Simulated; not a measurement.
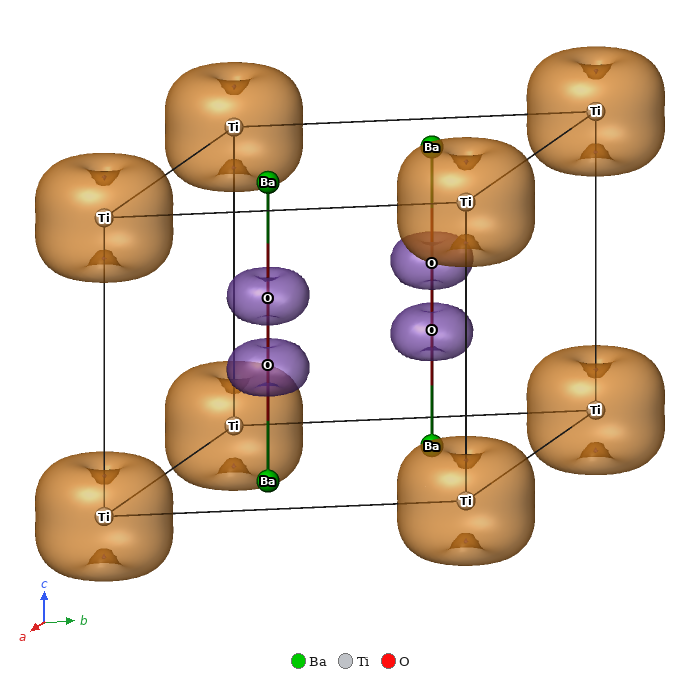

Figure. Ba₂TiO₄. Isosurfaces of the magnetisation density (up minus down) at +0.04 (orange) and −0.04 e/Å³ (purple), seen slightly off an axis. Sticks mark near contacts.

Space group P6/mmm; a structure generated by program, which may or may not match a known phase; spin-polarised.

Level of theory: DFT PBE, scalar-relativistic, plane waves, PAW.

Core electrons are frozen (PAW), and the valence fields are smoothed inside the atomic spheres.

> Describe the spin distribution.

The largest spin moments sit on Ti: +2.5 μB in one cell of 7 atoms, with smaller moments on other sites: O (up to −0.16 μB): parallel main moments, as the calculation's own cell holds one site of this kind. The cell of the calculation (7 atoms) carries 2.0 μB of net spin moment.
